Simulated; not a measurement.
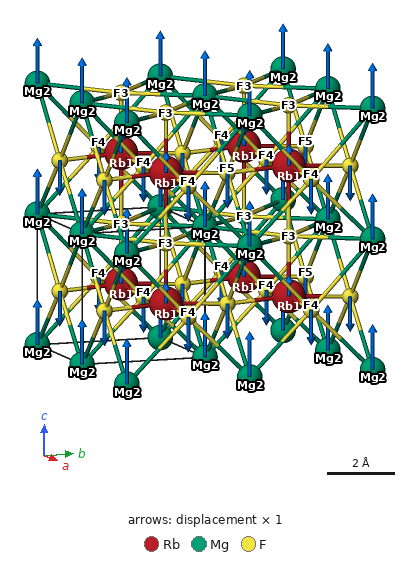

This is a relaxation of a crystal of RbMgF3 (built on the tetragonal perovskite type) (coarse preliminary run). The starting structure is drawn; blue arrows show the displacements (the part carried along by the change of the cell is left out), at their true length.

A ball-and-stick model of the cell of the calculation, repeated 2 × 2 × 2 with one cell outlined, seen slightly off an axis.

Case: tetragonal perovskite type (P4mm, No. 99).

All numbers below come from DFT r2SCAN, scalar-relativistic, plane waves, PAW. Settings: plane-wave cutoff 500 eV; k-point mesh 4 × 4 × 4; occupations gaussian; smearing width 0.1 eV; no spin polarisation; cell and atoms relaxed; force threshold 0.04 eV/Å; at most 70 steps.

What happened in the run?

Answer. The largest move relative to the cell is that of Mg2, 1.40 Å along +c. Largest moves by element: Mg 1.40 Å, F 1.09 Å, Rb 0.67 Å. Cell: a = b 3.941 → 3.609 Å (−8.4 %), c 3.990 → 6.749 Å (+69.1 %). Volume +41.9 %. Near-neighbour distances that change, for instance: Mg2–F4 2.847 → 6.230 Å, Rb1–F3 2.155 → 4.202 Å, Rb1–Mg2 3.393 → 4.748 Å, Mg2–F4 (another image) 2.762 → 1.968 Å. Near contacts open, among them: Rb1–F3 (2.15 → 4.20 Å). Among the angles between lasting bonds that change: F4–Rb1–F4 173.0° → 85.3°, Rb1–F5–Rb1 173.0° → 85.3°, F3–Rb1–F4 93.5° → 137.3°. The space group stays P4mm (No. 99). After 20 accepted moves (23 points after the start) the energy has fallen by 15.132 eV per cell of the calculation. Largest force component: 8.5 eV/Å at the start, 0.013 eV/Å at the end. Pressure: 80.61 GPa at the start and 0.10 GPa at the end. The SCF was repeated 3 times at an unchanged geometry on a basis and grid sized afresh for the cell, which shifted the energy by 0.649 eV per cell of the calculation at most.

Cost: the r2SCAN cell relaxation behind this (5 atoms in its input) took 3.6 min on one thread of Arm Neoverse V2, with a peak memory of 0.49 GiB. The command was `dft run input.yaml --threads 1 --pin off --max-ram 2560MiB --backend cpu --events-out ev --progress --plain --runs-dir out`. The host was shared, so the time is rough. The program was a development build.
